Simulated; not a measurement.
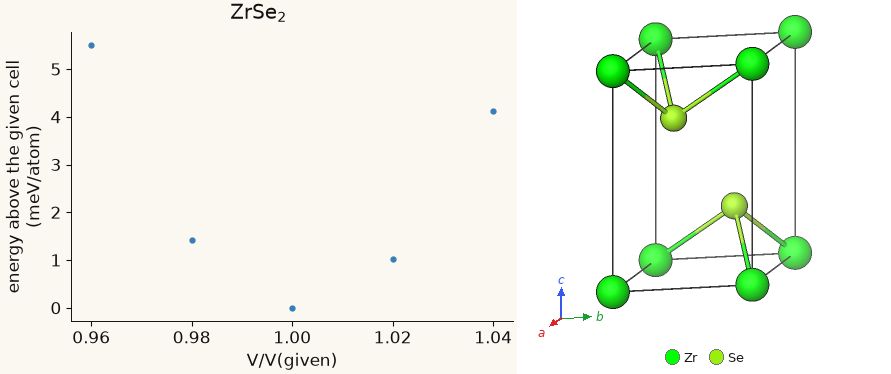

The plot gives the computed energy above the given cell against V/V(given) for ZrSe₂, space group P-3m1 (No. 164) (cell built by us, not taken from a database). The conventional cell is drawn beside the plot.

The given structure:
```yaml
crystal:
  lattice:
    - [3.70976, 0.00000, 0.00000]
    - [-1.85488, 3.21275, 0.00000]
    - [0.00000, 0.00000, 5.89872]
  atoms:
    - { symbol: Zr, position: [0.00000, 0.00000, 0.00000] }
    - { symbol: Se, position: [0.33333, 0.66667, 0.27210] }
    - { symbol: Se, position: [0.66667, 0.33333, 0.72790] }
```

How it was computed, with an electronic-structure code: plane-wave density functional theory, PAW datasets, Gaussian smearing 0.05 eV: equation of state, the given zero-pressure cell scaled in volume with shape and atoms relaxed (as far as symmetry leaves them free). Level: revPBE with D3(BJ), no spin polarisation. The state reached is without moments.

exact exchange fraction 0; fraction rule fixed; exchange screening 0 1/Å; wave cutoff 420 eV; k mesh 8×8×4.

V(given) is 23.43 Å³/atom.

Q: Where is the energy above the given cell lowest, and are there other minima?

A: The lowest computed point is at V/V(given) 1.00 (0.00 meV/atom), and no other minimum shows among the points.

Q: What does the calculation give for the bulk modulus?

A: 40.5 GPa.

The computed values:

```
V/V(given)  energy above the given cell (meV/atom)
      0.96                                    5.50
      0.98                                    1.41
      1.00                                    0.00
      1.02                                    1.03
      1.04                                    4.13
```

Run times: 5 of the runs behind this (inputs of 3 atoms) took 3.6 to 4.2 s of wall time each (median 3.6 s), on 4 threads of Arm Neoverse V2. Launch command: `dft run input.yaml --threads 4 --pin off --max-ram 8192MiB --backend cpu --events-out ev --progress --plain --runs-dir out`. The hosts were shared, and the program was a development build.
